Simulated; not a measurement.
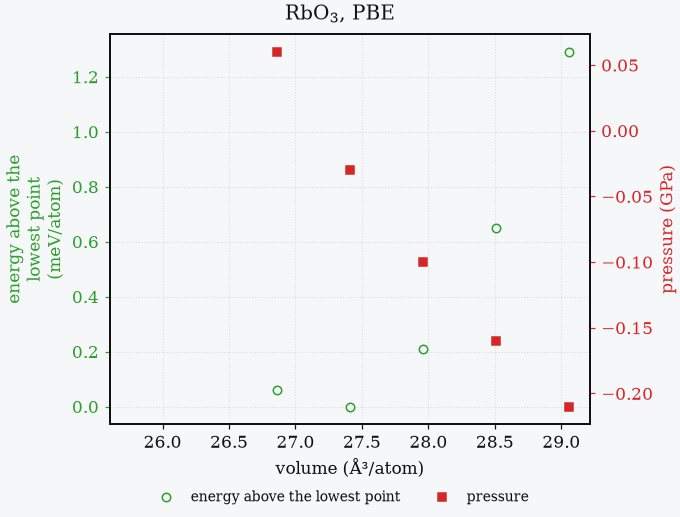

Plotted: energy above the lowest point and pressure against volume for RbO₃, space group Pm-3m (No. 221) (one of a set of cubic test structures, which need not be the stable phase).

Calculation (development build): equation of state of a cubic crystal from periodic Kohn-Sham density functional theory without spin, third-order Birch-Murnaghan fit to the free energies; pressure corrected for the finite basis. Level: PBE.

structure type ReO3; atoms in cell 4; space group number 221; lattice centring simple cubic; k mesh 23×23×23; occupation method Fermi–Dirac; occupation width 0.06123 eV; wave cutoff 420 eV; datasets soft-1 PAW; density tolerance 1.1e−07 eV; bands 18; density cutoff ratio 4; search for lower states default.

The points at volume 25.77 Å³/atom and 26.31 Å³/atom are left out of the plot. What values does the calculation give there?

```csv
volume (Å³/atom),energy above the lowest point (meV/atom),pressure (GPa)
25.77,1.16,0.27
26.31,0.43,0.16
```

Keep in mind: cubic model structure, not the ambient form; no spin polarisation, a magnetic state may lie lower.
